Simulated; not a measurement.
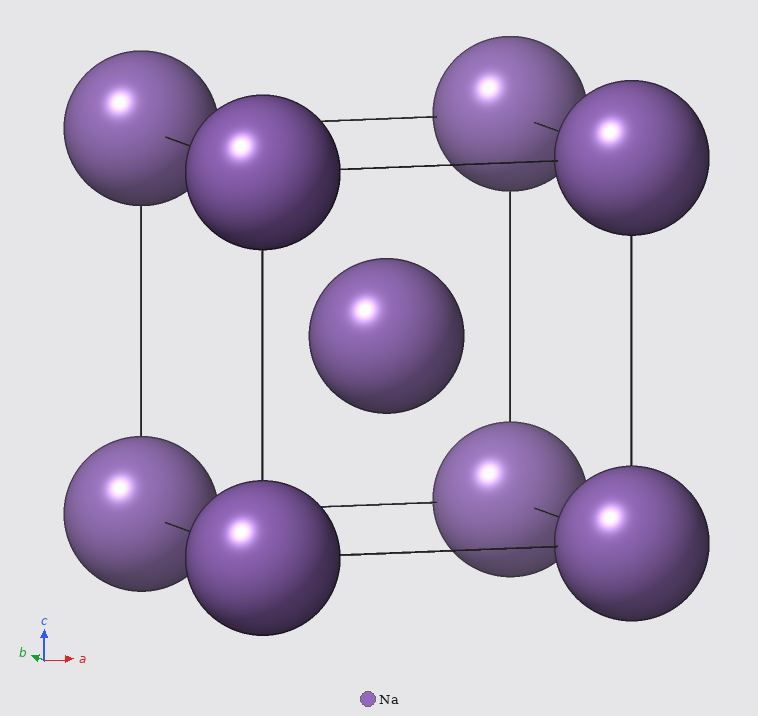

An orthographic spheres-only view of the structure, slightly off an axis. Atoms at the boundary of the conventional unit cell (the box) are drawn once for each face, edge or corner they touch.

Na, body-centred cubic (W type), space group Im-3m (No. 229), a = 4.224 Å, b = 4.224 Å, c = 4.224 Å, α = 90.00°, β = 90.00°, γ = 90.00°. The structure comes from the standard structure of this element. Earlier steps of the study may have refined or changed the cell and positions. It was run through an electronic-structure code as a DFT input.

This one geometry was computed with an electronic-structure code (DFT, plane waves, PAW) at three levels of theory: PBE with spin-orbit coupling, r2SCAN and PBE.

**How does the band gap change with the level of theory?**

All levels give a metal.

**Collect the results in a table.**

| level | cutoff (eV) | k-mesh of the run's cell | gap (eV) | pressure (GPa) |
| --- | --- | --- | --- | --- |
| PBE with spin-orbit coupling | 600 | 14×14×14 | metal | -0.1 |
| r2SCAN | 600 | 14×14×14 | metal | 0.0 |
| PBE | 600 | 14×14×14 | metal | -0.1 |

Gaps are taken on the k-mesh, the band path or extra points of each run.

Wall-clock times: PBE single point, 1 s on 2 threads; PBE single point with spin-orbit coupling, 3.9 s on 4 threads; r2SCAN single point, 12 s on 2 threads. The processor wasn't recorded. The times give a sense of scale, and aren't a controlled comparison. The program was a development build.
